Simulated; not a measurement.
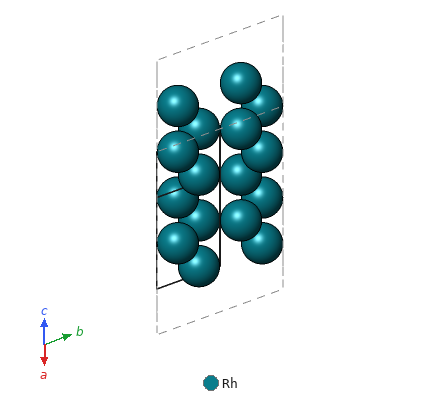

Rh (P6_3/mmc, No. 194): a calculation's starting geometry; the starting structure was generated, so it need not be a known form of this composition.

```cif
data_structure
_symmetry_space_group_name_H-M 'P 1'
_symmetry_Int_Tables_number 1
_cell_length_a 2.6697
_cell_length_b 2.6697
_cell_length_c 4.3072
_cell_angle_alpha 90.000
_cell_angle_beta 90.000
_cell_angle_gamma 120.000
_cell_volume 26.59
loop_
_atom_site_label
_atom_site_type_symbol
_atom_site_fract_x
_atom_site_fract_y
_atom_site_fract_z
_atom_site_occupancy
Rh1 Rh 0.33333 0.66667 0.25000 1
Rh2 Rh 0.66667 0.33333 0.75000 1
```

**What will a HAADF-like image along [201] show? The image is simulated as a sum over atoms of Z^1.7, blurred by a 0.80 Å probe (no channelling). The speckle of an amorphous layer was added.**

The columns repeat on a centred rectangular net of 1.68 × 4.62 Å (plane group c2mm). All columns are alike (Rh). The shortest distance between visible columns is 1.14 Å in projection. Along the beam the structure repeats every 6.86 Å (by the cell; the image doesn't show it).

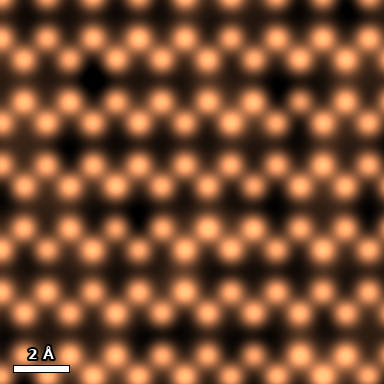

The simulated image.

Timing: the calculation behind this (2 atoms in its input) took 3.3 s (wall time) on 2 threads (processor not recorded). The program was a development build.
